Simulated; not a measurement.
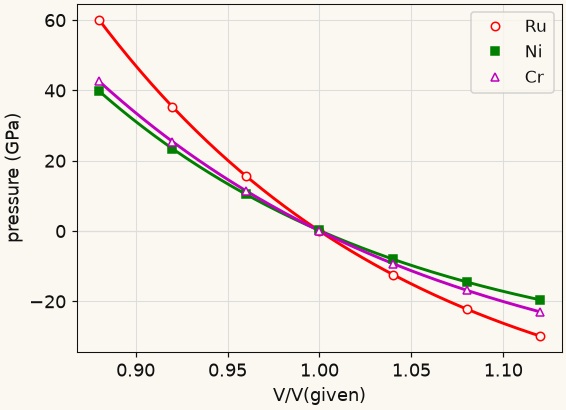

The picture above shows the pressure against V/V(given), with one curve for each element, for Cr, Ni and Ru (all in space group P6_3/mmc (No. 194)).

Calculation: plane-wave DFT, scalar-relativistic PAW made under PBE with cores redone for the functional, no dispersion; the given relaxed cell is scaled uniformly, energy at zero smearing counts from the unscaled cell, pressure at the given Fermi-Dirac smearing is positive in compression. Level: PBEsol, spin-polarised.

```tsv
setting	value
wave cutoff	420 eV
smearing width	0.05 eV
```

Settings that differ: Ru: k mesh 22×22×12; Ni: k mesh 17×17×9; Cr: k mesh 16×16×8; V(given) differs: Ru 13.32 Å³/atom, Ni 10.41 Å³/atom, Cr 11.49 Å³/atom.

Tabulate the plotted points.

Ru:
```tsv
V/V(given)	pressure (GPa)
0.88	60.14
0.92	35.34
0.96	15.64
1.00	-0.01
1.04	-12.41
1.08	-22.20
1.12	-29.90
```

Ni:
```tsv
V/V(given)	pressure (GPa)
0.88	39.83
0.92	23.42
0.96	10.43
1.00	0.13
1.04	-8.04
1.08	-14.50
1.12	-19.59
```

Cr:
```tsv
V/V(given)	pressure (GPa)
0.88	42.64
0.92	25.44
0.96	11.43
1.00	0.02
1.04	-9.29
1.08	-16.86
1.12	-23.01
```

Keep in mind: search for a lower magnetic state is off (Ni, Cr).

Timing: 21 timed runs behind this (PBEsol equation of state; inputs of 2 atoms) needed 4 to 14 s of wall time each (median 5.1 s), on 2 to 4 threads (processor not recorded). The program was a development build.
